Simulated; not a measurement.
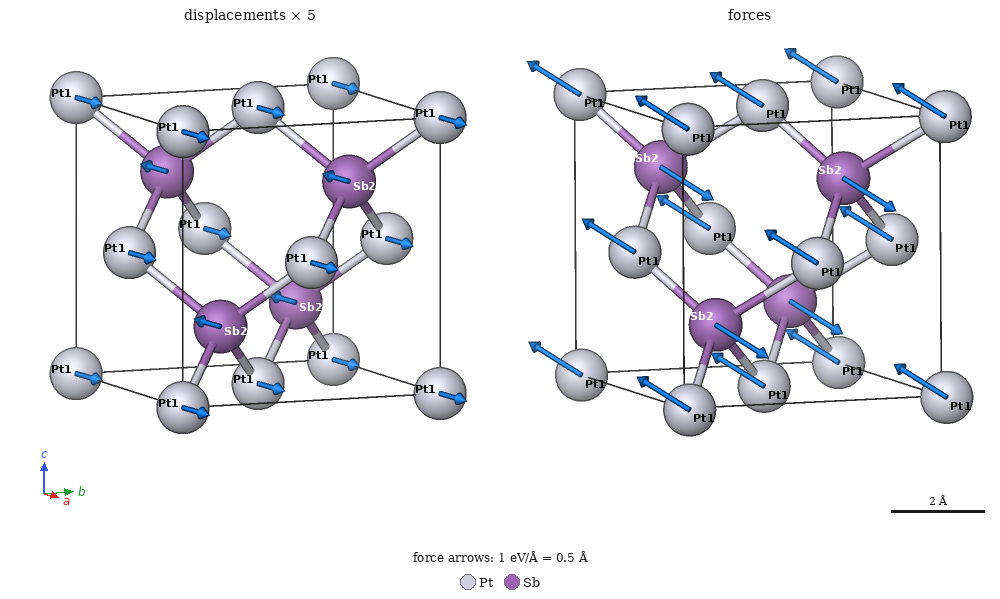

Left: solid SbPt (built on the zincblende type), with blue arrows for the displacements applied to it (without the part that the change of the cell carries along). Right: the displaced structure with the computed forces. Besides, the cell is strained by +1.9 % along [−1 −1 3], +0.1 % roughly along [2 2 1], −1.4 % roughly along [1 −1 0] (volume +0.5 %). A ball-and-stick model of the conventional cell (4 times the calculation's cell), seen slightly off an axis. Lengths and directions refer to the drawn axes.

Theory: DFT PBE, scalar-relativistic, plane waves, PAW. Set-up: plane-wave cutoff 420 eV; k-point mesh 12 × 12 × 12; occupations gaussian; smearing width 0.05 eV; no spin polarisation.

How do the forces relate to the distortion?

Atoms are displaced by 0.15 Å relative to the cell: Pt1 0.15 Å roughly along [2 1 0], Sb2 0.15 Å roughly along [−2 −1 0]. No relaxation follows. Some distances before and after: Pt–Sb 2.603 → 2.382 to 2.825 Å. The space group (tolerance 0.01 Å) goes from F-43m (No. 216) to P1 (No. 1). The energy rises by 191 meV per atom. The pressure goes from 0.1 to 3.0 GPa. The principal stresses (compression positive) are 16.3 GPa along [1 2 −2], −1.1 GPa along [2 −1 0], −6.3 GPa along [1 2 2]. The largest forces, 3 eV/Å, act on Pt1 and Sb2; on Pt1 it points roughly along [−2 −1 1]. The forces mostly point back along the displacements (cosine −0.96).

Time and hardware: of two timed runs behind this (PBE single point; inputs of 2 atoms), the shorter needed 3.9 s of wall time and the longer 45 s, on 2 threads of Arm Neoverse V1. Launch command: `dft run input.yaml --threads 2 --pin off --max-ram 2662MiB --backend cpu --events-out ev --progress --plain --runs-dir out`. The hosts were shared, so the times are rough. The program was a development build.
